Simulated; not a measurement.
System: SrCd, space group Pm-3m (No. 221) (cell built by us, not taken from a database).

Input of the run:
```
crystal:
  lattice:
    - [4.0626679851, 0.0, 0.0]
    - [0.0, 4.0626679851, 0.0]
    - [0.0, 0.0, 4.0626679851]
  atoms:
    - { symbol: Sr, position: [0.0, 0.0, 0.0] }
    - { symbol: Cd, position: [0.5, 0.5, 0.5] }
basis:
  ecutwfc: 420
  ecutrho_ratio: 4
kpoints:
  mp_grid: { grid: [8, 8, 8] }
hamiltonian:
  xc: pbe
scf:
  occupations: { method: methfessel_paxton, width: 0.2 }
output: {}
phonons:
  supercell: [2, 2, 2]
  qpath:
    path:
      - [[0.0, 0.0, 0.0], [0.0, 0.5, 0.0], [0.5, 0.5, 0.0], [0.0, 0.0, 0.0], [0.5, 0.5, 0.5], [0.0, 0.5, 0.0]]
      - [[0.5, 0.5, 0.5], [0.5, 0.5, 0.0]]
    npoints: 6
  electrical_resistivity: { mesh: [16, 16, 16], temperatures: [50, 100, 200, 300, 500] }
  superconductivity: { mesh: [16, 16, 16], eliashberg_equations: false }
```

Run as:
```bash
dft run input.yaml --threads 8 --pin off --max-ram 15360MiB --backend cpu --events-out ev --progress --plain --runs-dir out
```

How it was computed, with an electronic-structure code: plane-wave density functional theory, PAW datasets, Methfessel-Paxton smearing 0.2 eV: resistivity and Hall coefficient from the Boltzmann equation with scattering by harmonic phonons alone, displaced supercell. Level: PBE, no spin polarisation.

```tsv
setting	value
PAW set	soft_2
wave cutoff	420 eV
k mesh	8×8×8
supercell	(2, 2, 2)
fine mesh	16×16×16
```

The resistivity zz equals the resistivity xx.

What does the calculation give for the resistivity xx against temperature? The temperature takes the values 50, 100, 200, 300, 500 K.

The resistivity xx rises from 2.9 μΩ·cm at temperature 50 K to 38.9 μΩ·cm at 500 K. The transport lambda xx is 0.447. The transport lambda zz is 0.447. The plasma energy xx is 4.61 eV.

```csv
temperature (K),resistivity xx (μΩ·cm)
50,2.9
100,7.5
200,15.8
300,23.7
500,38.9
```

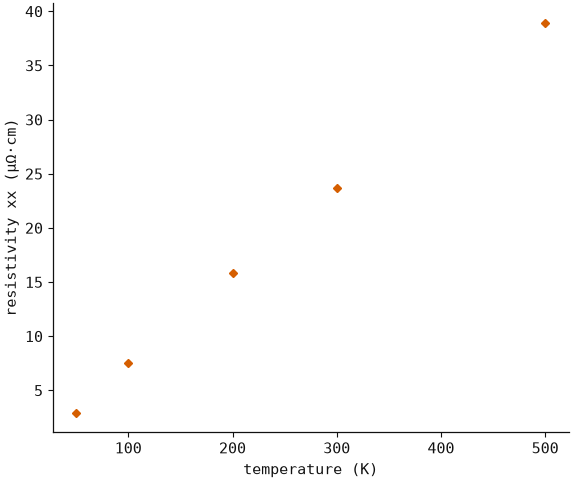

Note: not converged in the fine mesh; small supercell, couplings not converged in it.

The PBE phonon run behind this took 48 s of wall time on 8 threads of Arm Neoverse V1, with a peak memory of 3.3 GiB. The host was shared, so the time is rough. The program was a development build.
